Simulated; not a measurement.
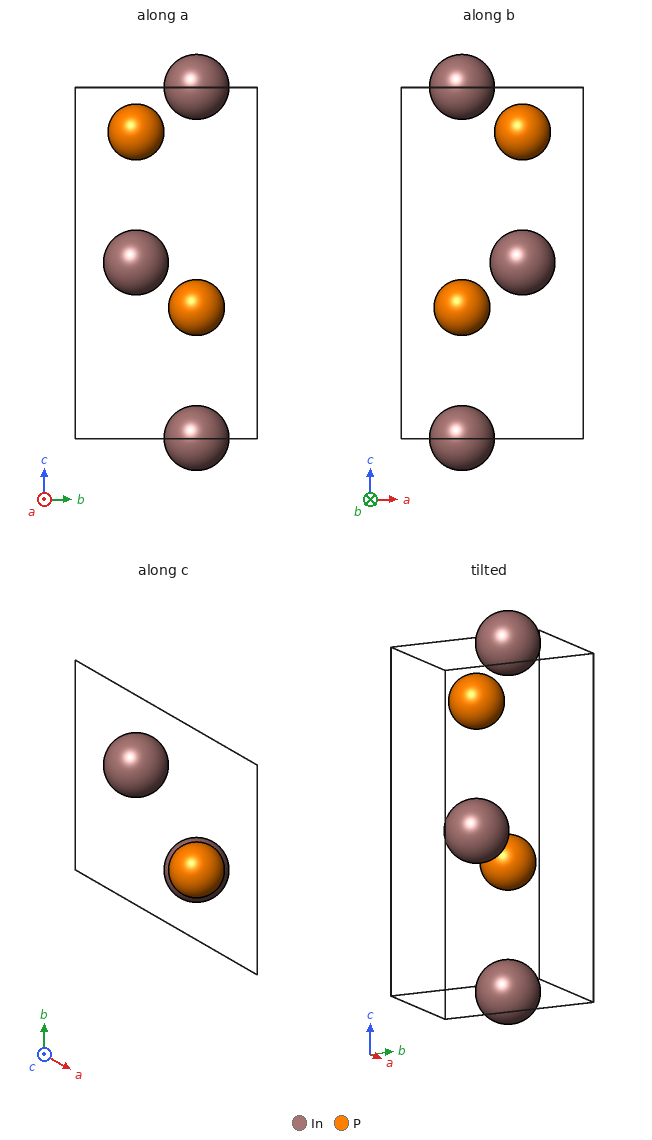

View along the a axis, along the b axis, along the c axis and slightly off an axis, drawn as a spheres-only model. The conventional unit cell is outlined; an atom on or near a face, edge or corner is repeated at each equivalent position.

Lattice parameters: a = 4.170 Å, b = 4.170 Å, c = 6.982 Å, α = 90.00°, β = 90.00°, γ = 120.00°.

> Transcribe the picture into a table of Wyckoff sites, with free fractional coordinates to two decimals.

Space group P6_3mc (No. 186).
```
atom  site       x       y     z
  In    2b  0.3333  0.6667  0.00
   P    2b  0.3333  0.6667  0.37
```

The starting point was a structure type filled with these elements by a generator (whether the compound takes this form wasn't checked). Earlier steps of the study, as a rule a relaxation of our own, may have changed the cell and positions, so they can lie some per cent off the listed ones. It was run through an electronic-structure code as a DFT input.

Time and hardware: the run behind this (4 atoms in its input) needed 17 s of wall time on one NVIDIA H100 GPU, with 2 threads of AMD EPYC 7R13 (Zen 3). The host was shared, so the time is rough. The program was a development build.
